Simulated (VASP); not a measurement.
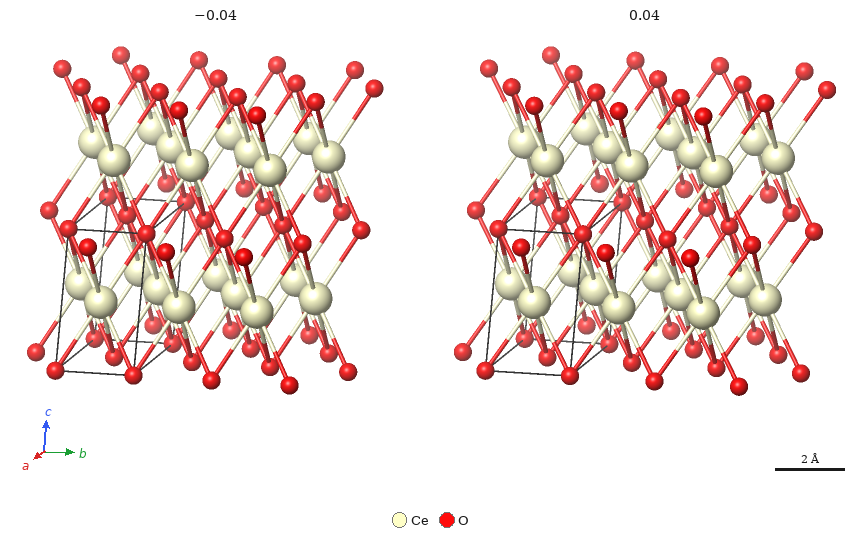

A crystal of CeO (a generated structure, set up in C2/m), held at several strains, with the atoms relaxed (per unit of the tabulated number the cell is strained by 1.0 along b). The picture shows the first and the last member. A ball-and-stick model of the conventional cell (2 times the calculation's cell), repeated 1 × 3 × 2 with one cell outlined, seen slightly off an axis. Lengths and directions refer to the drawn axes.

Computed with VASP 6.6.1: PBE, VASP PAW PBE potentials, recommended. Settings: plane-wave cutoff 520 eV; k-point mesh 9 × 9 × 9; occupations fermi-dirac; smearing width 0.05 eV; collinear spin.

| strain | energy (meV/atom) |
| --- | --- |
| −0.04 | 633.24 |
| −0.02 | 292.73 |
| −0.01 | 140.93 |
| 0.0 | 0.00 |
| 0.01 | ? |
| 0.02 | −254.34 |
| 0.04 | −479.01 |

Fill in the missing row.

A parabola through three neighbouring rows (−0.01, 0.0, 0.02) gives, with Lagrange weights, (−0.3333)(140.93) + (1.0000)(0.00) + (0.3333)(−254.34) = −131.74 meV/atom. The calculation gives −131.37 meV/atom. The estimate is 0.37 meV/atom too low. The lowest tabulated energy lies at 0.04, so the unstrained cell isn't a minimum along this strain at this level. From the first member to the last: Ce–Ce 2.365 → 2.562 Å, Ce–O 2.401 → 2.451 Å, Ce–Ce 2.439 → 2.489 Å.

The whole series:

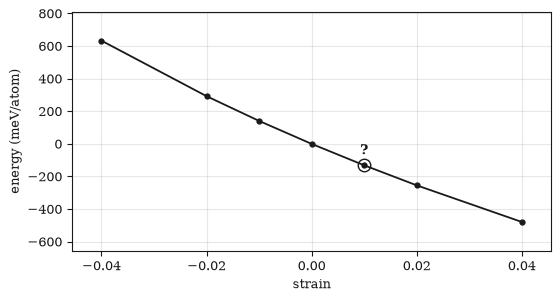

Cost: 7 timed runs behind this (PBE relaxation; inputs of 2 atoms) needed 1.8 to 4.6 min of wall time each (median 3.4 min), on one MPI rank of Intel Xeon Platinum 8488C (Sapphire Rapids). Launch command: `mpirun -np 1 vasp_std > vasp.out`. The hosts were shared with other jobs, which can slow a run.
